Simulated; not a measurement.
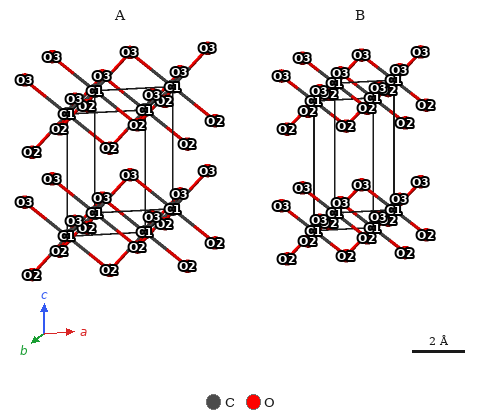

Two geometries of a crystal of CO₂ (built on the ZrS2-164 type type), drawn at one scale. One is the start of a relaxation, the other its converged end. The picture is a ball-and-stick view of the cell of the calculation, seen from a free direction.

Computed with an electronic-structure code, DFT, PBEsol, plane waves, PAW. (plane-wave cutoff 420 eV; k-point mesh 9 × 9 × 4; occupations fermi dirac; smearing width 0.03 eV; no spin polarisation; cell and atoms relaxed; force threshold 0.01 eV/Å; at most 120 steps)

Which of the two is the end point?

Structure B is the relaxed one. The energy falls by 2235 meV per atom in 13 accepted moves (15 points after the start). The largest force component goes from 3.7 to 0.00093 eV/Å. Pressure: −40.41 GPa at the start and −0.01 GPa at the end. At 2 points the geometry stayed and the basis and grid were re-selected for the new cell (energy shift of 3.3 meV per atom at most each time). The largest moves relative to the cell, 0.40 Å, are those of O2 and O3. O2 goes along +c. C stays in place. Cell: a = b 3.083 → 2.345 Å (−23.9 %), c 5.045 → 5.353 Å (+6.1 %). Volume −38.6 %. Some distances before and after: C1–O2 2.147 → 1.612 Å. The space group stays P-3m1 (No. 164). Cost: 9.1 s on 2 threads of Arm Neoverse V2, with other jobs on the host, peak memory 0.3 GiB.

Limits of the set-up: without a dispersion correction the spacing of layers or molecules that only dispersion holds together is unreliable.
